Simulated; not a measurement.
```yaml
crystal:
  lattice:
    - [3.20265, 0.00000, 0.00000]
    - [0.00000, 3.20265, 0.00000]
    - [0.00000, 0.00000, 4.20531]
  atoms:
    - { symbol: Ti, position: [0.00000, 0.00000, 0.00000] }
    - { symbol: Ti, position: [0.50000, 0.50000, 0.50000] }
    - { symbol: H, position: [0.00000, 0.50000, 0.25000] }
    - { symbol: H, position: [0.50000, 0.00000, 0.75000] }
    - { symbol: H, position: [0.50000, 0.00000, 0.25000] }
    - { symbol: H, position: [0.00000, 0.50000, 0.75000] }
```

Space group I4/mmm; a structure generated by program, which may or may not match a known phase; computed without spin polarisation.

Theory: DFT PBE, scalar-relativistic, plane waves, PAW.

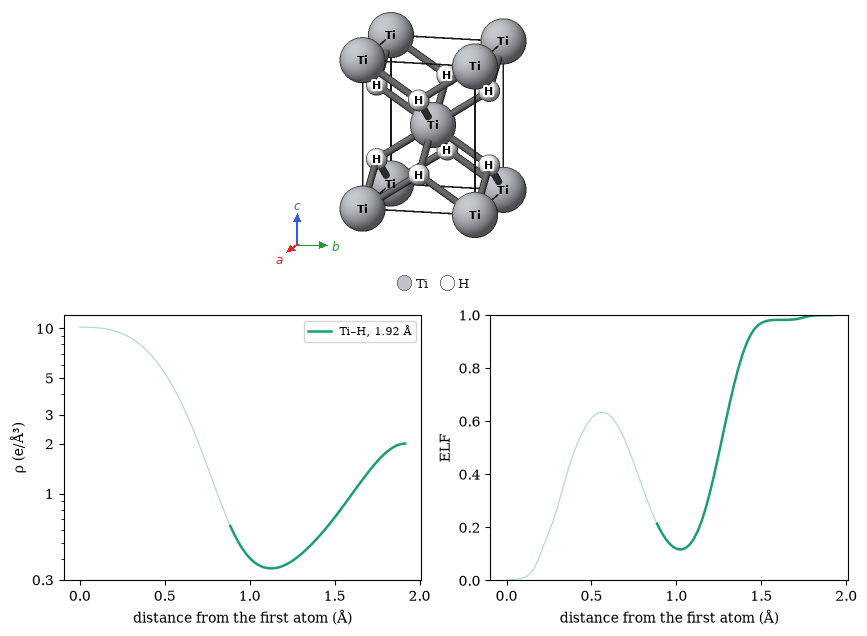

TiH₂. Valence pseudo-density and ELF along straight lines between neighbouring atoms. Thin, pale parts lie inside the atomic spheres. The structure is drawn too.

The density is the valence pseudo-density of a PAW calculation; it isn't the true density close to the nuclei.

What can be read from the curves?

Ti–H (1.92 Å): the density is about 0.46 e/Å³ at the midpoint; the ELF climbs to about 1 towards the hydrogen.

Run time: the PBE single point behind this (3 atoms in its input) took 42 s (wall time) on one thread of Intel Xeon Platinum 8259CL (Skylake/Cascade Lake), with a peak memory of 0.54 GiB. The host was shared, so the time is rough. The program was a development build.
